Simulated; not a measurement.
**Single-point calculation of AlAs**

AlAs (4 atoms in the cell), computed with DFT, r2SCAN, plane waves, PAW, no spin polarisation.

The structure was built on a prototype by a generator. Some settings of this run were made unusual or wrong on purpose. The geometry comes from this level: r2SCAN. Figures and captions count atoms from 1; the log counts them from 0 in places.

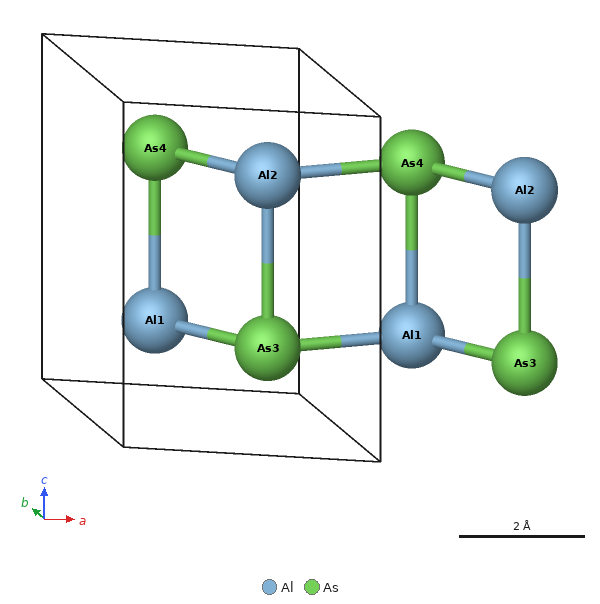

Fig. 1: The structure as given in the input (ball-and-stick view of the cell of the calculation, repeated 2 × 1 × 1, seen slightly off an axis; atoms are numbered from 1 in the order of the input). An atom can appear more than once, as a periodic image. Near neighbours in the periodic cell (some may lie outside the picture): Al has 5 As at 2.43 to 2.87 Å; As has 5 Al at 2.43 to 2.87 Å.

## The input
```yaml
crystal:
  lattice:
    - [4.2047007346, 0.0, 0.0]
    - [-2.1023503673, 3.6413776515, 0.0]
    - [0.0, 0.0, 5.7435799456]
  atoms:
    - { symbol: Al, position: [0.3333333333, 0.6666666667, 0.25] }
    - { symbol: Al, position: [0.6666666667, 0.3333333333, 0.75] }
    - { symbol: As, position: [0.6666666667, 0.3333333333, 0.25] }
    - { symbol: As, position: [0.3333333333, 0.6666666667, 0.75] }
kpoints:
  mp_grid: { grid: [6, 6, 4] }
hamiltonian:
  xc: r2scan
scf:
  occupations: { method: fermi_dirac, width: 0.02 }
  n_extra_bands: 5
  max_iter: 87
output:
  forces: true
  stress: true
  eigenvalues: true
total_charge: -2
```

Machine: 4 threads of Arm Neoverse N1, 112 GiB of memory available, shared host.

Launch command:
```bash
dft run input.yaml --threads 4 --pin off --max-ram 3686MiB --backend cpu --events-out ev --progress --plain --runs-dir out
```

## Log
```
scf.n_extra_bands = 5 over 19 filled bands (N_el = 38.0): the run solves 24 bands
Engine: dft, aarch64-unknown-linux-gnu
Pseudopotentials: kind: paw
Pseudopotential: Al, paw, valence charge 3, recommended cutoff 500 eV (meta_gga), Al.paw
Pseudopotential: As, paw, valence charge 15, recommended cutoff 500 eV (meta_gga), As.paw
Functional definition: r2SCAN
  parameter k0 = 0.174
  parameter k1 = 0.065
  parameter a1 = 4.9479
  exchange = r2scan_x(k0 = k0, k1 = k1, a1 = a1)
  correlation = r2scan_c
Crystal: 4 atoms, lattice volume = 87.939 Å³
Basis set: ecut = 500 eV, 2223 PW (Γ), exchange–correlation on 128×128×180 points (64 copies of the dense FFT grid, shifted against one another)
Bands: 24, of which v1, the nominal top of the filled ones, is band 19 counted from 1 (18 counted from 0)
Symmetry: 24 space group operations
Space group: P63/mmc (ITA 194), of the structure as read, at distance tolerance 4.4e-5 Å
k-points: 21 of 144
Non-local potential: Al, projectors of the file, l = 0: 2, l = 1: 2, l = 2: 1
Non-local potential: As, projectors of the file, l = 0: 2, l = 1: 2, l = 2: 3, l = 3: 1
PAW form: soft (Blöchl's): semilocal exchange-correlation on the pseudo side does not see the compensation charge
PAW frozen core: Al, regenerated for the run's functional (the file was generated under x = pbe(κ = 0.804, μ = 0.2195149727645171), c = pbe(β = 0.06672455060314922))
PAW frozen core: As, regenerated for the run's functional (the file was generated under x = pbe(κ = 0.804, μ = 0.2195149727645171), c = pbe(β = 0.06672455060314922))
PAW one-centre angular grid: Al, 302 points (default); XC on 160 Gauss nodes
PAW one-centre angular grid: As, 590 points (default); XC on 160 Gauss nodes
Initial density: superposition of atomic densities (neutral atoms scaled as one to the charged cell's electrons: chi_scale 0, normalization atom), corrected by the library's trained network
Initial wavefunctions: pseudopotential atomic-orbital guess
Functional: x = r2scan, c = r2scan; τ floored in thin density (d = 2e-4 eV/Å³)
SCF iter   1: F=—  HF=-10801.833505 eV  |F-HF|=—  |Δ(HF+E_count)|=         —  Δρ=1.21e-1  dr2=1.82e1  dr2_τ=3.52e-2  ethr=1.77e-3  ⟨swp⟩=7.0  Hψ=2407  notcnv=0
preconditioner: auto → LDOS  [insulator: Δε(μ)=0.160 eV  Ē_g=8.771 eV  σ=0.020 eV  W_gap=0.59  n_scr=22 (ndim 8)  ℏωp=16.8 eV  f_vac=0.027  D(μ)=2.05/eV (n_scr^D=20)  ε∞_Penn≈4.7  β→1.0]
SCF iter   2: F=—  HF=-10794.285640 eV  |F-HF|=—  |Δ(HF+E_count)|=    7.55e0  Δρ=2.70e-2  dr2=4.36e-1  dr2_τ=3.79e-2  ethr=1.77e-3  ⟨swp⟩=4.9  Hψ=2193  notcnv=0  defer=8
SCF iter   3: F=—  HF=-10794.275936 eV  |F-HF|=—  |Δ(HF+E_count)|=   9.70e-3  Δρ=8.26e-3  dr2=1.04e-1  dr2_τ=1.10e-3  ethr=1.15e-3  ⟨swp⟩=3.3  Hψ=1202  notcnv=0  defer=7
SCF iter   4: F=—  HF=-10794.128224 eV  |F-HF|=—  |Δ(HF+E_count)|=   1.48e-1  Δρ=3.49e-3  dr2=2.10e-2  dr2_τ=3.39e-5  ethr=2.74e-4  ⟨swp⟩=2.5  Hψ=1053  notcnv=0  defer=7
SCF iter   5: F=—  HF=-10794.111706 eV  |F-HF|=—  |Δ(HF+E_count)|=   1.65e-2  Δρ=6.33e-4  dr2=6.54e-4  dr2_τ=3.34e-6  ethr=5.52e-5  ⟨swp⟩=2.9  Hψ=1056  notcnv=0  defer=7
SCF iter   6: F=—  HF=-10794.111869 eV  |F-HF|=—  |Δ(HF+E_count)|=   1.63e-4  Δρ=1.13e-4  dr2=2.18e-5  dr2_τ=1.09e-7  ethr=1.72e-6  ⟨swp⟩=2.0  Hψ=991  notcnv=0  defer=7
SCF iter   7: F=—  HF=-10794.111878 eV  |F-HF|=—  |Δ(HF+E_count)|=   9.12e-6  Δρ=2.00e-5  dr2=3.63e-7  dr2_τ=2.30e-9  ethr=5.72e-8  ⟨swp⟩=2.0  Hψ=693  notcnv=0  defer=7
SCF iter   8: F=-10794.111878 eV  HF=-10794.111878 eV  |F-HF|=8.73e-9  |Δ(HF+E_count)|=   4.46e-7  Δρ=2.62e-6  dr2=5.47e-9  dr2_τ=8.15e-11  ethr=2.63e-10  ⟨swp⟩=7.8  Hψ=2350  notcnv=0
SCF 1 converged in 8 iterations: F = -10794.111878 eV  dr2 = 5.47e-9
  greatest PAW one-centre occupation: 0.999 electrons in one spin orbital (limit 2), on the As atom at site 3 (counted from 0), in its partial waves of l = 2
```

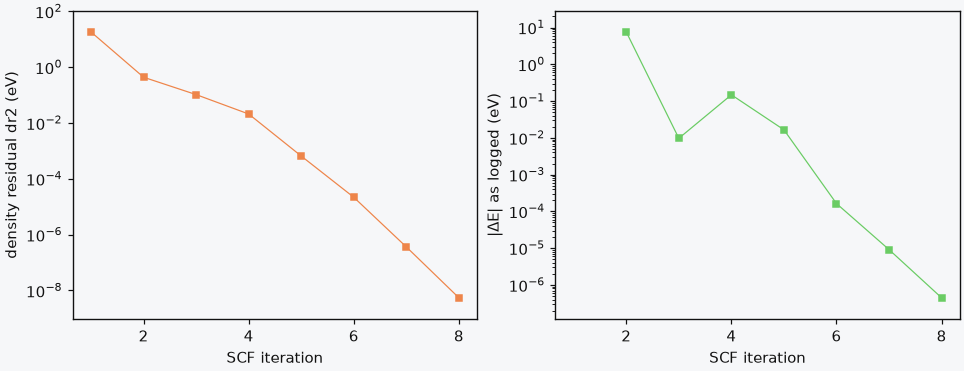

Fig. 2: Convergence of the self-consistent field: density residual dr2 and size of the energy change against the SCF iteration. The residual falls at every step.

```
SCF converged after 8 iterations
Free energy (F): -10794.111878 eV
Harris-Foulkes:  -10794.111878 eV  (|F-HF|=8.73e-9)
Internal energy: -10794.109992 eV  (E = F + TS)
E sigma→0 (E₀):  -10794.110935 eV
Entropy (-TS):   -0.001887 eV (-0.472 meV/atom)
Fermi energy:    9.228399 eV
--- Per-component energies (eV) ---
  E_band       = -531.410380
  E_kinetic    = 278.512292
  E_local      = -4174.260854  (includes V_loc(G=0)·N_el)
  E_nonlocal   = -1316.994882
  E_hartree    = 2246.467897
  E_xc         = -241.426805
  E_vxc        = -258.713240  (∫ρ·V_xc dr)
  E_paw        = -4641.887915  (= ΣΔE_a)
  E_vpaw       = 434.317611  (= ΣTr[D̂ρ^β])
  E_aug_tail   = -0.000015  (compensation charges beyond the density's cutoff)
  E_vtau       = 12.795929  (kinetic-family band-sum trace: ∫τ·v_τ [+ j·A + Jᵃ·Aᵃ] dr)
  E_ewald      = -2941.484679
  E_core_change = -3.035032  (= ΣΔE_core)
  E_smearing   = -0.001887  (= −TS)
  E_closure    = -0.000000  (closes the sum)
  E_deformation_potential = -26.691975  (in the stress; not in F)
  Σ components = -10794.111878   (vs F -10794.111878, Δ=0.00e0)
--- Forces (eV/Å), atoms counted from 1 ---
  atom   1  Al     0.00000000     0.00000000     0.00000000
  atom   2  Al    -0.00000000    -0.00000000     0.00000000
  atom   3  As    -0.00000000    -0.00000000     0.00000000
  atom   4  As     0.00000000     0.00000000     0.00000000
  max |Σ_I F_I| component: 3.70e-17 eV/Å
--- Stress (GPa, compression-positive) ---
        5.191298       0.000000       0.000000
        0.000000       5.191298       0.000000
        0.000000       0.000000     -14.876981
  P = ⅓ Tr σ = -1.4981 GPa (-14.981 kbar)
--- Band table (eV; the first three rows and the last of 21) ---
  k-point 0: bands = ["-28.6031", "-28.6031", "-28.6030", "-28.6030", "-28.5499", "-28.5499", "-28.5467", "-28.5467", "-28.5455", "-28.5444", "-6.3076", "-3.9873", "1.3057", "4.3008", "4.3008", "5.9105", "5.9105", "6.1516", "7.9576", "8.8833", "9.8390", "9.8390", "11.9077", "11.9077"]
  k-point 1: bands = ["-28.6031", "-28.6031", "-28.6031", "-28.6031", "-28.5494", "-28.5494", "-28.5471", "-28.5471", "-28.5453", "-28.5446", "-6.0722", "-4.5063", "2.1844", "4.4948", "4.4948", "5.6263", "5.6263", "6.1632", "6.6116", "9.8882", "9.8882", "10.0343", "11.2903", "11.2903"]
  k-point 2: bands = ["-28.6031", "-28.6031", "-28.6031", "-28.6031", "-28.5483", "-28.5483", "-28.5483", "-28.5483", "-28.5449", "-28.5449", "-5.4075", "-5.4075", "4.0624", "4.0624", "5.0147", "5.0147", "5.0147", "5.0147", "8.0475", "8.0475", "10.3718", "10.3718", "10.3718", "10.3718"]
  k-point 20: bands = ["-28.6027", "-28.6027", "-28.6025", "-28.6025", "-28.5489", "-28.5489", "-28.5485", "-28.5485", "-28.5437", "-28.5437", "-4.1926", "-4.1926", "0.2815", "0.2815", "2.4598", "2.4598", "6.6655", "6.6655", "9.6470", "9.6470", "12.1894", "12.1894", "12.7916", "12.7916"]
```

## What the run reported

| quantity | value |
| --- | --- |
| outcome | converged |
| space group (tolerance 0.01 Å) | P6₃/mmc (194) |
| electrons treated | 38 |
| free energy | −10794.1119 eV |
| Fermi energy | 9.228 eV |
| band gap | none (metallic) |
| pressure | −1.50 GPa |
| largest force (length of the vector) | under 0.001 eV/Å |
| wall time | 4.4 s (CPU time 16 s) |
| peak memory | 0.59 GiB |

## Diagnosis

Some settings of this run were drawn to be unusual or wrong. It converged; results that depend on the unusual settings are not reference values. The cell is charged and computed with a neutralising background, so its energy and pressure depend on the cell and aren't those of a real crystal.
